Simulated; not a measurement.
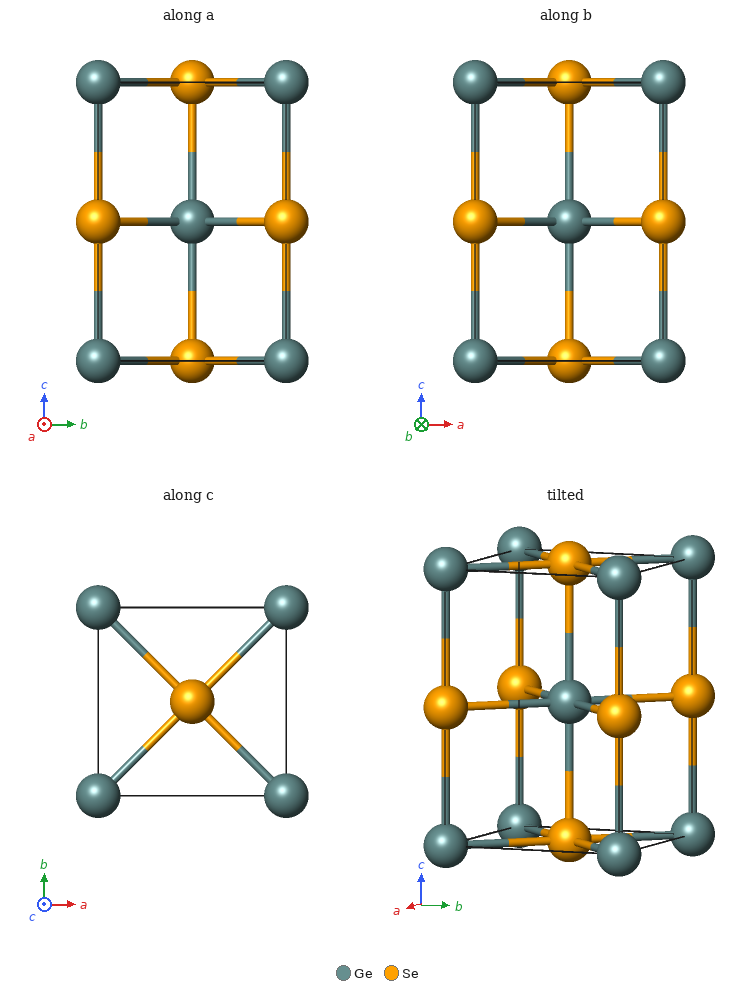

View along the a axis, along the b axis, along the c axis and slightly off an axis, drawn as a ball-and-stick model. Atoms at the boundary of the conventional unit cell (the box) are drawn once for each face, edge or corner they touch.

Lattice parameters: a = 3.816 Å, b = 3.816 Å, c = 5.649 Å, α = 90.00°, β = 90.00°, γ = 90.00°.

Give the atomic positions as a table of Wyckoff sites.

Answer. Space group I4/mmm (No. 139).
| atom | site | x | y | z |
| --- | --- | --- | --- | --- |
| Ge | 2a | 0.0000 | 0.0000 | 0.0000 |
| Se | 2b | 0.5000 | 0.5000 | 0.0000 |

The structure was taken from a structure type filled with these elements by a generator (whether the compound takes this form wasn't checked). The cell was then strained or its atoms displaced on purpose. An electronic-structure calculation with the program was run on it.

At this level of theory the cell isn't at rest (compressed, at 7 GPa), so its distances can differ from those at equilibrium, the more so the softer the solid.

Run time: a run of the PBE single point behind this (2 atoms in its input) took 2.5 s on 2 threads (processor not recorded). The program was a development build.
